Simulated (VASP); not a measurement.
GeSe: geometry relaxation (part 1 of 2)

The run: geometry relaxation of GeSe (2 atoms in the cell). Method and program: Kohn-Sham DFT of a periodic cell, rev-vdW-DF2, VASP PAW PBE potentials, recommended, no spin polarisation (VASP 6.6.1).

The structure was built on a prototype by a generator; it need not be a known phase.

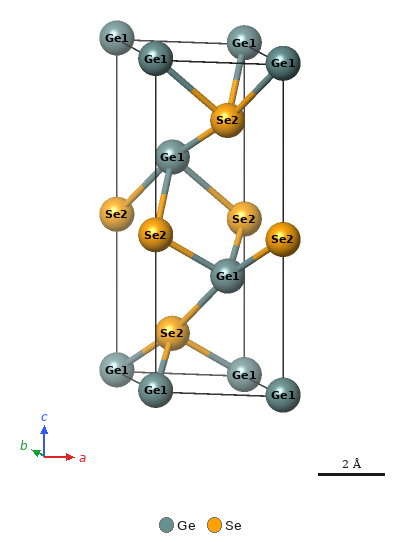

The starting structure (ball-and-stick view of the cell 3 times as large as that of the calculation, set on its symmetry axes, seen slightly off an axis; atoms are numbered from 1 in the order of the input).

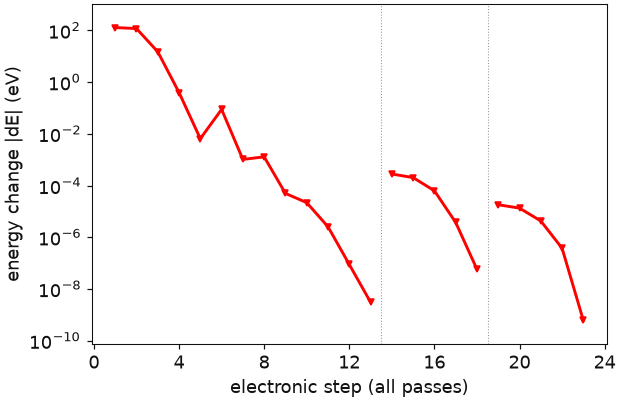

Convergence of the self-consistent field: energy change |dE| against the electronic step. Each stretch between dotted lines is the SCF of one geometry step of a relaxation. The 3 ionic steps take 5 to 13 electronic steps each. The density is held fixed in the first few steps, and dE rises again when its update begins.

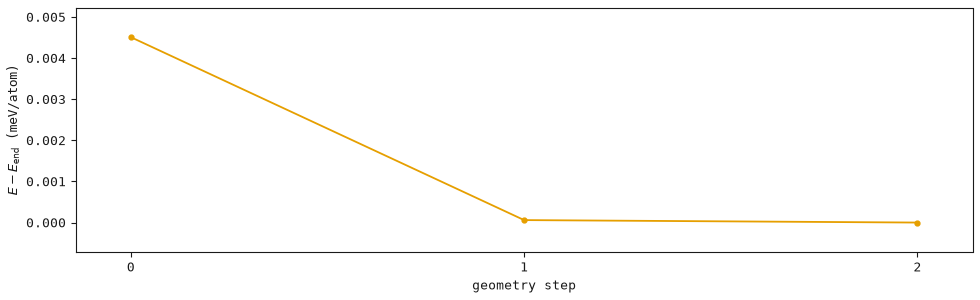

Progress of the relaxation, step by step (steps are counted from 0). After 2 geometry steps the energy has fallen by next to nothing (0.0 meV per atom). The largest force component goes from 0.002 to 0.0045 eV/Å. The atoms keep their places relative to the cell (all moves are under 0.005 Å). The volume changes by −0.1 %, with a = b 3.964 → 3.963 Å (0.0 %), c 10.213 → 10.210 Å (0.0 %). The space group stays R3m (No. 160). (Atoms are counted from 1 in the order of the input.)

These pictures come from the run below.

INCAR:
```
PREC = Accurate ; ENCUT = 600
EDIFF = 1E-7 ; ISMEAR = 0
SIGMA = 0.03 ; LREAL = False
LASPH = True ; NELM = 80
ALGO = Normal ; ISIF = 3
LWAVE = False ; LCHARG = False
GGA = MK ; LUSE_VDW = True
AGGAC = 0.0 ; PARAM1 = 0.1234
PARAM2 = 0.711357 ; ZAB_VDW = -1.8867
IBRION = 2 ; NSW = 90
EDIFFG = -0.005
```

KPOINTS:
```
regular mesh
0
Gamma
  9 9 8
```

POSCAR:
```
GeSe                                    
1.0
    1.9821298749      1.1443832159      3.4042629847
   -1.9821298749      1.1443832159      3.4042629847
    0.0000000000     -2.2887664318      3.4042629847
  Ge              Se            
     1     1
Direct
     0.0050262753145389    0.0050262753145389    0.0050262753145389
     0.4739737246854674    0.4739737246854674    0.4739737246854674
```

Launch command:
```bash
cat potpaw_PBE.64/Ge_d/POTCAR potpaw_PBE.64/Se/POTCAR > POTCAR
mpirun -np 1 vasp_std > vasp.out
```

OSZICAR:
```
N       E                     dE             d eps       ncg     rms          rms(c)
DAV:   1     0.129640626545E+03    0.12964E+03   -0.11351E+04  5504   0.319E+03
DAV:   2     0.111395002712E+02   -0.11850E+03   -0.11565E+03  5624   0.555E+02
DAV:   3    -0.387390639536E+01   -0.15013E+02   -0.14859E+02  6596   0.122E+02
DAV:   4    -0.427211755225E+01   -0.39821E+00   -0.39810E+00  5594   0.209E+01
DAV:   5    -0.427864863724E+01   -0.65311E-02   -0.65310E-02  6420   0.322E+00    0.296E+00
DAV:   6    -0.419013683232E+01    0.88512E-01   -0.26278E-01  7304   0.331E+00    0.181E+00
DAV:   7    -0.419116601758E+01   -0.10292E-02   -0.38536E-02  5690   0.121E+00    0.864E-01
DAV:   8    -0.419245861529E+01   -0.12926E-02   -0.48622E-03  6236   0.920E-01    0.640E-02
DAV:   9    -0.419240873989E+01    0.49875E-04   -0.77720E-04  7290   0.391E-01    0.373E-02
DAV:  10    -0.419243064443E+01   -0.21905E-04   -0.81986E-05  5456   0.879E-02    0.127E-02
DAV:  11    -0.419243320195E+01   -0.25575E-05   -0.12106E-05  6596   0.546E-02    0.586E-03
DAV:  12    -0.419243329099E+01   -0.89040E-07   -0.13128E-06  5396   0.953E-03    0.938E-04
DAV:  13    -0.419243329407E+01   -0.30805E-08   -0.96814E-08  4540   0.378E-03
   1 F= -.41924333E+01 E0= -.41924333E+01  d E =-.419243E+01
       N       E                     dE             d eps       ncg     rms          rms(c)
DAV:   1    -0.419271303565E+01   -0.27974E-03   -0.42908E-03  6380   0.124E+00    0.973E-02
DAV:   2    -0.419250903202E+01    0.20400E-03   -0.30588E-04  6326   0.336E-01    0.480E-02
DAV:   3    -0.419244601405E+01    0.63018E-04   -0.13103E-04  6380   0.195E-01    0.964E-03
DAV:   4    -0.419244225251E+01    0.37615E-05   -0.10695E-05  6380   0.557E-02    0.290E-03
DAV:   5    -0.419244219445E+01    0.58058E-07   -0.52853E-07  4922   0.896E-03
   2 F= -.41924422E+01 E0= -.41924422E+01  d E =-.890038E-05
       N       E                     dE             d eps       ncg     rms          rms(c)
DAV:   1    -0.419246040598E+01   -0.18153E-04   -0.27771E-04  6386   0.316E-01    0.251E-02
DAV:   2    -0.419244697341E+01    0.13433E-04   -0.20208E-05  6326   0.859E-02    0.124E-02
DAV:   3    -0.419244268655E+01    0.42869E-05   -0.86141E-06  6374   0.499E-02    0.247E-03
DAV:   4    -0.419244230883E+01    0.37772E-06   -0.66564E-07  4388   0.140E-02    0.764E-04
DAV:   5    -0.419244230822E+01    0.60754E-09   -0.44248E-08  2608   0.277E-03
   3 F= -.41924423E+01 E0= -.41924423E+01  d E =-.901415E-05
```

Parts of OUTCAR:
```
PREC = Accurate
   ENCUT = 600
   EDIFF = 1E-7
   ISMEAR = 0
   LREAL = False
   LASPH = True
   NELM = 80
   ISIF = 3
   GGA = MK
   IBRION = 2
   NSW = 90
   EDIFFG = -0.005

 ion  position               nearest neighbor table
   1  0.005  0.005  0.005-   2 2.68   2 2.68   2 2.68
   2  0.474  0.474  0.474-   1 2.68   1 2.68   1 2.68

  LATTYP: Found a trigonal (rhomboedric) cell.
 ALAT       =     4.1021285030
 COS(alpha) =     0.5330442926

  Lattice vectors:

 A1 = (   1.9821298749,   1.1443832159,   3.4042629847)
 A2 = (  -1.9821298749,   1.1443832159,   3.4042629847)
 A3 = (   0.0000000000,  -2.2887664318,   3.4042629847)

Analysis of symmetry for initial positions (statically):
=====================================================================
 Subroutine PRICEL returns:
 Original cell was already a primitive cell.

 Routine SETGRP: Setting up the symmetry group for a
 trigonal (rhombohedral) supercell.

 Subroutine GETGRP returns: Found  6 space group operations
 (whereof  6 operations were pure point group operations)
 out of a pool of 12 trial point group operations.

The static configuration has the point symmetry C_3v.

Analysis of symmetry for dynamics (positions and initial velocities):
=====================================================================
 Subroutine PRICEL returns:
 Original cell was already a primitive cell.

 Routine SETGRP: Setting up the symmetry group for a
 trigonal (rhombohedral) supercell.

 Subroutine GETGRP returns: Found  6 space group operations
 (whereof  6 operations were pure point group operations)
 out of a pool of 12 trial point group operations.

The dynamic configuration has the point symmetry C_3v.

 Subroutine INISYM returns: Found  6 space group operations
 (whereof  6 operations are pure point group operations),
 and found     1 'primitive' translations

----------------------------------------------------------------------------------------

                                     Primitive cell

  volume of cell :      46.3317

  direct lattice vectors                    reciprocal lattice vectors
     1.982129875  1.144383216  3.404262985     0.252253904  0.145638860  0.097916446
    -1.982129875  1.144383216  3.404262985    -0.252253904  0.145638860  0.097916446
     0.000000000 -2.288766432  3.404262985     0.000000000 -0.291277719  0.097916446

  length of vectors
     4.102128503  4.102128503  4.102128502     0.307295200  0.307295200  0.307295201

  position of ions in fractional coordinates (direct lattice)
     0.005026275  0.005026275  0.005026275
     0.473973725  0.473973725  0.473973725

  ion indices of the primitive-cell ions
   primitive index   ion index
                 1           1
                 2           2

----------------------------------------------------------------------------------------

 KPOINTS: regular mesh

Automatic generation of k-mesh.
 Grid dimensions read from file:
 generate k-points for:    9    9    8

 Generating k-lattice:

  Cartesian coordinates                     Fractional coordinates (reciprocal lattice)
     0.028028212  0.016182096  0.010879605     0.111111111 -0.000000000  0.000000000
    -0.028028212  0.016182096  0.010879605    -0.000000000  0.111111111  0.000000000
     0.000000000 -0.036409715  0.012239556     0.000000000  0.000000000  0.125000000

  Length of vectors
     0.034143911  0.034143911  0.038411900

  Shift w.r.t. Gamma in fractional coordinates (k-lattice)
     0.000000000  0.000000000  0.000000000

 -----------------------------------------------------------------------------
|                                                                             |
|           W    W    AA    RRRRR   N    N  II  N    N   GGGG   !!!           |
|           W    W   A  A   R    R  NN   N  II  NN   N  G    G  !!!           |
|           W    W  A    A  R    R  N N  N  II  N N  N  G       !!!           |
|           W WW W  AAAAAA  RRRRR   N  N N  II  N  N N  G  GGG   !            |
|           WW  WW  A    A  R   R   N   NN  II  N   NN  G    G                |
|           W    W  A    A  R    R  N    N  II  N    N   GGGG   !!!           |
|                                                                             |
|     Your reciprocal lattice and k-lattice belong to different lattice       |
|     classes:                                                                |
|                                                                             |
|        The reciprocal lattice is rhombohedral (trigonal),                   |
|        whereas your k-lattice is base-centered monoclinic.                  |
|                                                                             |
|     Results are often still useful ...                                      |
|                                                                             |
 -----------------------------------------------------------------------------

 WARNING: IBZKPT: internal override: KBLOWUP is changed to .FALSE.
      ... skipping the blow-up phase ...

 Subroutine IBZKPT returns following result:
 ===========================================

 Found    185 irreducible k-points:

 Following reciprocal coordinates:
            Coordinates               Weight
  0.000000  0.000000  0.000000      1.000000
  0.111111 -0.000000  0.000000      4.000000
  0.222222 -0.000000 -0.000000      4.000000
  0.333333 -0.000000  0.000000      4.000000
  0.444444 -0.000000 -0.000000      4.000000
  0.111111  0.111111  0.000000      2.000000
  0.222222  0.111111  0.000000      4.000000
  0.333333  0.111111 -0.000000      4.000000
  0.444444  0.111111  0.000000      4.000000
 -0.444444  0.111111  0.000000      4.000000
 -0.333333  0.111111  0.000000      4.000000
 -0.222222  0.111111  0.000000      4.000000
 -0.111111  0.111111  0.000000      2.000000
  0.222222  0.222222 -0.000000      2.000000
  0.333333  0.222222  0.000000      4.000000
  0.444444  0.222222  0.000000      4.000000
 -0.444444  0.222222  0.000000      4.000000
 -0.333333  0.222222  0.000000      4.000000
 -0.222222  0.222222  0.000000      2.000000
  0.333333  0.333333  0.000000      2.000000
  0.444444  0.333333  0.000000      4.000000
 -0.444444  0.333333  0.000000      4.000000
 -0.333333  0.333333  0.000000      2.000000
  0.444444  0.444444 -0.000000      2.000000
 [... further k-points ...]
   k-points           NKPTS =    185   k-points in BZ     NKDIM =    185   number of bands    NBANDS=     14
   number of dos      NEDOS =    301   number of ions     NIONS =      2
   total plane-waves  NPLWV =  46656
   dimension x,y,z NGX =    36 NGY =   36 NGZ =   36
   dimension x,y,z NGXF=    72 NGYF=   72 NGZF=   72
   ions per type =               1   1
   NGX,Y,Z   is equivalent  to a cutoff of  14.59, 14.59, 14.59 a.u.
   NGXF,Y,Z  is equivalent  to a cutoff of  29.18, 29.18, 29.18 a.u.
 SYSTEM =  unknown system
   PREC   = accura    normal or accurate (medium, high low for compatibility)
   ISTART =      0    job   : 0-new  1-cont  2-samecut
   ICHARG =      2    charge: 1-file 2-atom 10-const
   ISPIN  =      1    spin polarized calculation?
   LNONCOLLINEAR =      F non collinear calculations
   LSORBIT =      F    spin-orbit coupling
   LASPH  =      T    aspherical Exc in radial PAW
   ENCUT  =  600.0 eV  44.10 Ry    6.64 a.u.   8.19  8.19  8.19*2*pi/ulx,y,z
   NELM   =     80;   NELMIN=  2; NELMDL= -5     # of ELM steps
   EDIFF  = 0.1E-06   stopping-criterion for ELM
   LREAL  =      F    real-space projection
   EDIFFG = -.5E-02   stopping-criterion for IOM
   NSW    =     90    number of steps for IOM
   IBRION =      2    ionic relax: 0-MD 1-quasi-New 2-CG
   NFREE  =      1    steps in history (QN), initial steepest desc. (CG)
   ISIF   =      3    stress and relaxation
   ISYM   =      2    0-nonsym 1-usesym 2-fastsym
   POTIM  = 0.5000    time-step for ionic-motion
   TEBEG  =    0.0;   TEEND  =   0.0 temperature during run
   PSTRESS=    0.0 pullay stress
   NELECT =      20.0000    total number of electrons
   NUPDOWN=      -1.0000    fix difference up-down
   EMIN   =  10.00;   EMAX   =-10.00  energy-range for DOS
   EFERMI =   0.00;   METHOD = LEGACY
   ISMEAR =     0;   SIGMA  =   0.03  broadening in eV -4-tet -1-fermi 0-gaus
   EFERMI_NEDOS =   21; number of points for ismear=-14 and -15
   IALGO  =     38    algorithm
   IMIX   =      4    mixing-type and parameters
     AMIX     =   0.40;   BMIX     =  1.00
     AMIX_MAG =   1.60;   BMIX_MAG =  1.00
  volume/ion in A,a.u.               =      23.17       156.33
  Fermi-wavevector in a.u.,A,eV,Ry     =   1.237254  2.338071 20.827762  1.530797
  Thomas-Fermi vector in A             =   2.371829
   LORBIT       =      0    0 simple, 1 ext, 2 COOP (PROOUT), +10 PAW based schemes
   GGA     = MK    functional components
   LHFCALC =     F    Hartree Fock is set to
```

Timing: the rev-vdW-DF2 cell relaxation behind this (2 atoms in its input) needed 5 min of wall time on one MPI rank of Intel Xeon Platinum 8375C (Ice Lake). The host was shared with other jobs.
